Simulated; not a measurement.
## Single-point calculation, with input and output: ZnCdTe₂

- system: ZnCdTe₂ (P3m1, 4 atoms in the cell)
- method: DFT, r2SCAN, plane waves, PAW, no spin polarisation

The structure was built on a prototype by a generator; it need not be a known phase. The geometry comes from this level: r2SCAN. It belongs to a series of runs on one base structure; here: drawn settings.

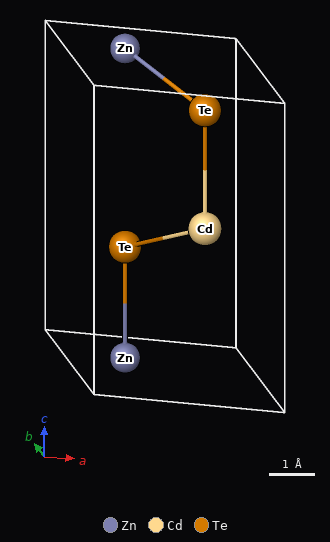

**Figure 1.** The structure (ball-and-stick view of the cell of the calculation, seen slightly off an axis). An atom can appear more than once, as a periodic image. Near neighbours in the periodic cell (some may lie outside the picture): Zn has 4 Te at 2.65 to 2.70 Å; Cd has 4 Te at 2.80 to 2.83 Å; Te has 3 Cd at 2.80 Å and 1 Zn at 2.65 Å; Te has 1 Cd at 2.83 Å and 3 Zn at 2.70 Å.

The input:
```yaml
crystal:
  lattice:
    - [4.4614844963, 0.0, 0.0]
    - [-2.2307422481, 3.8637589124, 0.0]
    - [0.0, 0.0, 7.3920711577]
  atoms:
    - { symbol: Zn, position: [0.3333333333, 0.6666666667, -0.0011183047] }
    - { symbol: Cd, position: [0.6666666667, 0.3333333333, 0.5055604905] }
    - { symbol: Te, position: [0.3333333333, 0.6666666667, 0.3575480486] }
    - { symbol: Te, position: [0.6666666667, 0.3333333333, 0.8880097655] }
kpoints:
  mp_grid: { grid: [6, 6, 2] }
hamiltonian:
  xc: r2scan
scf:
  occupations: { method: fixed }
output:
  optics:
    e_range: [2, 10]
    de: 0.1
    sigma: 0.15
    scissors: 0.3
    scheme: fermi_dirac
    bands: auto
    kdotp_interpolation: "off"
```

Run as:
```bash
dft run input.yaml --threads 4 --pin off --max-ram 3686MiB --backend cpu --events-out ev --progress --plain --runs-dir out
```

Output:
```
Engine: dft, aarch64-unknown-linux-gnu
Pseudopotentials: kind: paw
Pseudopotential: Zn, paw, valence charge 12, recommended cutoff 500 eV (meta_gga), Zn.paw
Pseudopotential: Cd, paw, valence charge 20, recommended cutoff 500 eV (meta_gga), Cd.paw
Pseudopotential: Te, paw, valence charge 16, recommended cutoff 500 eV (meta_gga), Te.paw
Functional definition: r2SCAN
  parameter k0 = 0.174
  parameter k1 = 0.065
  parameter a1 = 4.9479
  exchange = r2scan_x(k0 = k0, k1 = k1, a1 = a1)
  correlation = r2scan_c
Crystal: 4 atoms, lattice volume = 127.425 Å³
Basis set: ecut = 500 eV, 3237 PW (Γ), exchange–correlation on 144×144×216 points (64 copies of the dense FFT grid, shifted against one another)
Bands: 39, of which v1, the nominal top of the filled ones, is band 32 counted from 1 (31 counted from 0)
Symmetry: 6 space group operations
Space group: P3m1 (ITA 156), of the structure as read, at distance tolerance 5.0e-5 Å
k-points: 14 of 72 (time reversal used)
Non-local potential: Zn, projectors of the file, l = 0: 2, l = 1: 2, l = 2: 3, l = 3: 1
Non-local potential: Cd, projectors of the file, l = 0: 3, l = 1: 2, l = 2: 2, l = 3: 1
Non-local potential: Te, projectors of the file, l = 0: 2, l = 1: 2, l = 2: 2, l = 3: 2
PAW form: soft (Blöchl's): semilocal exchange-correlation on the pseudo side does not see the compensation charge
PAW frozen core: Zn, regenerated for the run's functional (the file was generated under x = pbe(κ = 0.804, μ = 0.2195149727645171), c = pbe(β = 0.06672455060314922))
PAW frozen core: Cd, regenerated for the run's functional (the file was generated under x = pbe(κ = 0.804, μ = 0.2195149727645171), c = pbe(β = 0.06672455060314922))
PAW frozen core: Te, regenerated for the run's functional (the file was generated under x = pbe(κ = 0.804, μ = 0.2195149727645171), c = pbe(β = 0.06672455060314922))
PAW one-centre angular grid: Zn, 590 points (default); XC on 261 of its mesh's 2673 points in the sphere
PAW one-centre angular grid: Cd, 590 points (default); XC on 160 Gauss nodes
PAW one-centre angular grid: Te, 590 points (default); XC on 160 Gauss nodes
Initial density: superposition of atomic densities (neutral atoms: chi_scale 0, normalization atom), corrected by the library's trained network
Initial wavefunctions: pseudopotential atomic-orbital guess
Functional: x = r2scan, c = r2scan; τ floored in thin density (d = 2e-4 eV/Å³)
SCF iter   1: F=—  HF=-25585.662637 eV  |F-HF|=—  |Δ(HF+E_count)|=         —  Δρ=9.08e-3  dr2=5.24e-2  dr2_τ=1.29e-2  ethr=1.77e-3  ⟨swp⟩=5.0  Hψ=1846  notcnv=0  defer=67
preconditioner: auto → Resta (q_TF=auto, 2.432 Å⁻¹)  ε∞=4.0  [insulator: Δε(μ)=1.172 eV  Ē_g=11.442 eV  n_scr=34 (ndim 8)  ℏωp=19.7 eV  f_vac=0.154  ε∞_Penn≈4.0]
SCF iter   2: F=—  HF=-25585.664883 eV  |F-HF|=—  |Δ(HF+E_count)|=   2.25e-3  Δρ=2.05e-3  dr2=3.47e-3  dr2_τ=5.60e-4  ethr=8.19e-5  ⟨swp⟩=2.8  Hψ=930  notcnv=0  defer=70
SCF iter   3: F=—  HF=-25585.663746 eV  |F-HF|=—  |Δ(HF+E_count)|=   1.14e-3  Δρ=2.09e-3  dr2=2.73e-3  dr2_τ=1.47e-4  ethr=5.43e-6  ⟨swp⟩=2.0  Hψ=744  notcnv=0  defer=70
SCF iter   4: F=—  HF=-25585.664193 eV  |F-HF|=—  |Δ(HF+E_count)|=   4.47e-4  Δρ=7.50e-4  dr2=4.86e-4  dr2_τ=1.81e-5  ethr=4.27e-6  ⟨swp⟩=2.0  Hψ=689  notcnv=0  defer=70
SCF iter   5: F=—  HF=-25585.664305 eV  |F-HF|=—  |Δ(HF+E_count)|=   1.12e-4  Δρ=1.64e-4  dr2=4.55e-5  dr2_τ=2.01e-6  ethr=7.59e-7  ⟨swp⟩=2.6  Hψ=971  notcnv=0  defer=67
SCF iter   6: F=—  HF=-25585.664313 eV  |F-HF|=—  |Δ(HF+E_count)|=   8.23e-6  Δρ=3.95e-5  dr2=2.14e-6  dr2_τ=3.18e-8  ethr=7.12e-8  ⟨swp⟩=2.0  Hψ=760  notcnv=0  defer=30
SCF iter   7: F=—  HF=-25585.664328 eV  |F-HF|=—  |Δ(HF+E_count)|=   1.50e-5  Δρ=1.22e-5  dr2=2.20e-7  dr2_τ=2.89e-9  ethr=3.34e-9  ⟨swp⟩=2.0  Hψ=965  notcnv=0  defer=29
SCF iter   8: F=—  HF=-25585.664328 eV  |F-HF|=—  |Δ(HF+E_count)|=   9.93e-8  Δρ=3.95e-6  dr2=2.06e-8  dr2_τ=8.62e-10  ethr=3.43e-10  ⟨swp⟩=2.1  Hψ=783  notcnv=0  defer=29
SCF iter   9: F=—  HF=-25585.664328 eV  |F-HF|=—  |Δ(HF+E_count)|=   1.30e-8  Δρ=1.10e-6  dr2=1.28e-9  dr2_τ=2.01e-11  ethr=3.22e-11  ⟨swp⟩=2.0  Hψ=909  notcnv=0  defer=29
SCF iter  10: F=—  HF=-25585.664328 eV  |F-HF|=—  |Δ(HF+E_count)|=   1.20e-9  Δρ=2.29e-7  dr2=7.61e-11  dr2_τ=3.24e-12  ethr=2.00e-12  ⟨swp⟩=2.0  Hψ=838  notcnv=0  defer=29
SCF iter  11: F=—  HF=-25585.664328 eV  |F-HF|=—  |Δ(HF+E_count)|=  7.28e-11  Δρ=1.34e-7  dr2=1.78e-11  dr2_τ=4.79e-13  ethr=1.00e-12  ⟨swp⟩=10.9  Hψ=2476  notcnv=0
SCF iter  12: F=-25585.664328 eV  HF=-25585.664328 eV  |F-HF|=1.46e-11  |Δ(HF+E_count)|=    0.00e0  Δρ=7.19e-8  dr2=4.78e-12  dr2_τ=8.65e-14  ethr=1.00e-12  ⟨swp⟩=3.0  Hψ=1299  notcnv=0
SCF 1 converged in 12 iterations: F = -25585.664328 eV  dr2 = 4.78e-12
  greatest PAW one-centre occupation: 1.001 electrons in one spin orbital (limit 2), on the Cd atom at site 1 (counted from 0), in its partial waves of l = 1
```

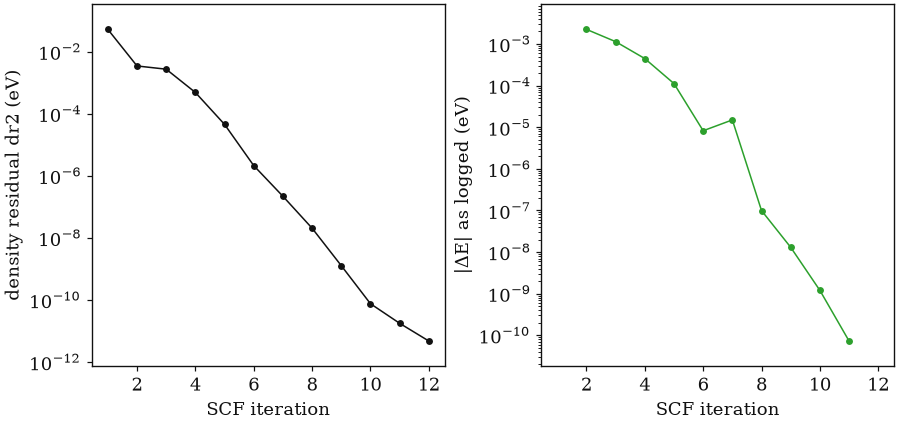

**Figure 2.** Convergence of the self-consistent field: density residual dr2 and size of the energy change against the SCF iteration. The residual falls at every step.

```
NSCF: frozen V_eff on 14 k-points
SCF converged after 12 iterations
Free energy (F): -25585.664328 eV
Harris-Foulkes:  -25585.664328 eV  (|F-HF|=1.46e-11)
Internal energy: -25585.664328 eV  (E = F + TS)
E sigma→0 (E₀):  -25585.664328 eV
Fermi energy:    6.822210 eV
--- Per-component energies (eV) ---
  E_band       = -1129.773204
  E_kinetic    = 995.652452
  E_local      = -8887.476888  (includes V_loc(G=0)·N_el)
  E_nonlocal   = 32.247593
  E_hartree    = 4487.184506
  E_xc         = -521.758631
  E_vxc        = -521.705618  (∫ρ·V_xc dr)
  E_paw        = -15330.315835  (= ΣΔE_a)
  E_vpaw       = -1756.773309  (= ΣTr[D̂ρ^β])
  E_aug_tail   = -0.000112  (compensation charges beyond the density's cutoff)
  E_vtau       = 33.913589  (kinetic-family band-sum trace: ∫τ·v_τ [+ j·A + Jᵃ·Aᵃ] dr)
  E_ewald      = -6361.019735
  E_core_change = -0.177678  (= ΣΔE_core)
  E_smearing   = -0.000000  (= −TS)
  E_closure    = 0.000000  (closes the sum)
  Σ components = -25585.664328   (vs F -25585.664328, Δ=0.00e0)
--- Band table (eV; the first three rows and the last of 14) ---
  k-point 0: bands = ["-98.1793", "-58.3317", "-58.3317", "-58.3292", "-30.2274", "-30.2274", "-30.2256", "-30.2158", "-30.2158", "-29.9915", "-29.9809", "-29.9809", "-29.9619", "-29.9619", "-4.9934", "-4.3256", "-1.7887", "-1.7887", "-1.5670", "-1.5566", "-1.5566", "-0.2413", "-0.2413", "-0.0617", "-0.0607", "-0.0607", "1.9417", "5.8493", "5.8493", "6.5843", "6.8222", "6.8222", "8.0536", "8.9422", "11.5599", "11.5599", "11.8014", "13.0263", "13.0263"]
  k-point 1: bands = ["-98.1793", "-58.3317", "-58.3317", "-58.3292", "-30.2274", "-30.2274", "-30.2256", "-30.2158", "-30.2158", "-29.9915", "-29.9809", "-29.9809", "-29.9619", "-29.9619", "-4.8164", "-4.5230", "-1.7890", "-1.7890", "-1.6808", "-1.5573", "-1.5573", "-0.2414", "-0.2414", "-0.1913", "-0.0608", "-0.0608", "3.6831", "3.9168", "6.0701", "6.0701", "6.5383", "6.5383", "8.8110", "9.7834", "11.8493", "11.8493", "12.0320", "12.4298", "12.4298"]
  k-point 2: bands = ["-98.1793", "-58.3317", "-58.3317", "-58.3292", "-30.2274", "-30.2272", "-30.2254", "-30.2158", "-30.2158", "-29.9913", "-29.9810", "-29.9809", "-29.9619", "-29.9617", "-4.8620", "-4.2701", "-1.7669", "-1.7389", "-1.5823", "-1.5540", "-1.5097", "-0.2260", "-0.2228", "-0.0800", "-0.0602", "-0.0292", "2.0899", "4.6460", "5.4127", "5.5046", "6.4003", "6.6049", "9.1408", "9.7664", "11.2713", "11.9642", "12.0902", "12.9672", "13.6762"]
  k-point 13: bands = ["-98.1793", "-58.3318", "-58.3318", "-58.3292", "-30.2271", "-30.2269", "-30.2249", "-30.2158", "-30.2158", "-29.9909", "-29.9811", "-29.9809", "-29.9615", "-29.9614", "-4.2386", "-4.1647", "-1.7280", "-1.5840", "-1.5799", "-1.5635", "-1.1593", "-0.1743", "-0.0965", "-0.0838", "-0.0692", "0.1154", "1.9500", "2.4463", "3.8517", "4.2788", "5.4023", "5.5430", "9.8653", "9.9946", "11.8549", "12.2434", "12.6724", "13.4220", "14.4650"]
```

File optics_head.txt:
```
# E[eV]	eps2_xx	eps2_yy	eps2_zz	eps2_xy	eps2_xz	eps2_yz	eps1_xx	eps1_yy	eps1_zz	eps1_xy	eps1_xz	eps1_yz	loss_summed_bands_xx	loss_summed_bands_yy	loss_summed_bands_zz	eps1_completed_xx	eps1_completed_yy	eps1_completed_zz	eps2_completed_xx	eps2_completed_yy	eps2_completed_zz	loss_completed_xx	loss_co
# format = dft-optics/6
# eps_inf(xx yy zz) = 8.477444 8.477444 8.156758
# eps_inf_bands = all
# eps_inf_summed_bands(xx yy zz) = 8.452292 8.452292 8.131728
# eps_inf_completed(xx yy zz) = 8.477444 8.477444 8.156758
# k_sum = mesh_points (output.optics.kdotp_interpolation: off)
# eps_inf_relative_error = 0.1943
# f_sum_n_eff(xx yy zz) = 52.804481 52.804481 52.514981 of n_electrons = 64.000000
# f_sum_n_eff_momentum_only(xx yy zz) = 21.181289 21.181289 20.946875
# loss_f_sum_n_eff(xx yy zz) = 53.981063 53.981063 53.672930
# perfect_screening_sum(xx yy zz) = 0.881689 0.881689 0.877025
# perfect_screening_sum_on_rows(xx yy zz) = 0.881689 0.881689 0.877025
# the maxima of the summed bands' own loss function (the loss_summed_bands columns) are measured between the rows too: peak_sampling_summed_bands says what part of their heights the rows count for, and missed_extrema_summed_bands lists those of which they count for under four fifths, the half width
# peak_sampling_summed_bands_xx(least_part_sampled least_sampled_at_ev n_extrema n_missed) = 9.831802e-1 5.147927803722353 5 0
# peak_sampling_summed_bands_yy(least_part_sampled least_sampled_at_ev n_extrema n_missed) = 9.831802e-1 5.147927803722353 5 0
# peak_sampling_summed_bands_zz(least_part_sampled least_sampled_at_ev n_extrema n_missed) = 9.967641e-1 8.143156570074305 5 0
# peak_sampling_completed and missed_extrema_completed say the same of the loss function that is bounded in the bands left out (the loss_completed columns), of its maxima between two points that are bounded alone
# peak_sampling_completed_xx(least_part_sampled least_sampled_at_ev n_extrema n_missed) = 9.836986e-1 5.147151637800141 5 0
# peak_sampling_completed_yy(least_part_sampled least_sampled_at_ev n_extrema n_missed) = 9.836986e-1 5.14715163780014 5 0
# peak_sampling_completed_zz(least_part_sampled least_sampled_at_ev n_extrema n_missed) = 9.970011e-1 8.141515081258522 5 0
# n_bands = 142
# n_bands_set_by = photon_energy
# the loss_summed_bands columns' heights are not shown to be converged in n_bands (drawn for output.optics.bands)
# valid_up_to_ev = 44.172862
# least_direct_gap_ev = 1.231353e0 at k(fractional) = 0.000000 0.000000 0.000000, k_point = 0, channel = 0, bands = 31 32 (counted from 0)
# evaluated_top_ev = 156.600000
# all_electron_strengths = true
# band_completion = completed
# the eps1, eps2 and loss_summed_bands columns, and eps_inf_summed_bands or eps1_interband_at_0, are the summed bands' own on every row. eps_inf is eps_inf_completed where that is given along all three axes. loss_summed_bands is the loss function of that eps1 and eps2 (beside carriers the total's).
# response = whole
# tolerance = 0.01
# method = lanczos_chains
# lanczos_steps = 5
# chains_run = together
# ended_by = wanted_rows_settled
# boundable_up_to_ev = 44.622840
# wanted_up_to_ev = 34.876710
# the run works to bound the rows up to wanted_up_to_ev and no higher ones, so that a peak of the completed columns over that energy may read nan with no warning: a higher spectra_wanted_up_to under output.optics.bands (a deck at auto types it in the place of auto) has the run work for it too
# bound_at_0(xx yy zz) = bounded bounded bounded
# rows_by_bound_xx(bounded bounds_too_wide limited_by_band_error limited_by_mesh_spread above_boundable_range not_finite) = 81 0 0 0 0 0
# rows_by_bound_yy(bounded bounds_too_wide limited_by_band_error limited_by_mesh_spread above_boundable_range not_finite) = 81 0 0 0 0 0
# rows_by_bound_zz(bounded bounds_too_wide limited_by_band_error limited_by_mesh_spread above_boundable_range not_finite) = 81 0 0 0 0 0
# bounded_ranges_ev_xx = 2.000000-10.000000
# bounded_ranges_ev_yy = 2.000000-10.000000
# bounded_ranges_ev_zz = 2.000000-10.000000
```

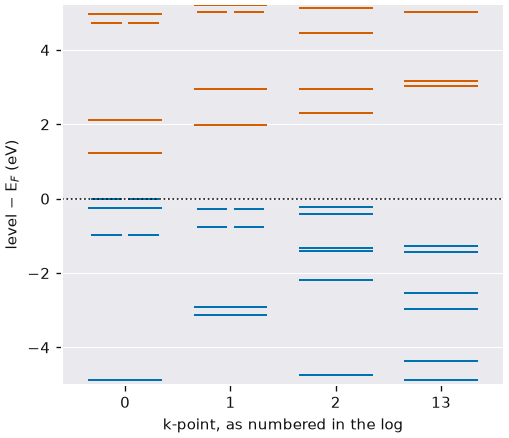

**Figure 3.** Kohn–Sham levels near the Fermi level (dotted) at the few k-points that the log prints; levels within 0.02 eV of each other stand side by side. Among these points the highest filled and lowest empty levels are 1.23 eV apart, which is the gap on the mesh.

Results in brief:

| quantity | value |
| --- | --- |
| outcome | converged |
| space group (tolerance 0.01 Å) | P3m1 (156) |
| electrons treated | 64 |
| free energy | −25585.6643 eV |
| Fermi energy | 6.822 eV |
| gap on the k-point mesh | 1.23 eV |
| hardware | 4 threads of Arm Neoverse V2, 24 GiB of memory available, shared host |
| wall time | 22 s (CPU time 83 s) |
| peak memory | 1.2 GiB |

Settings chosen away from the usual ones: drawn settings.
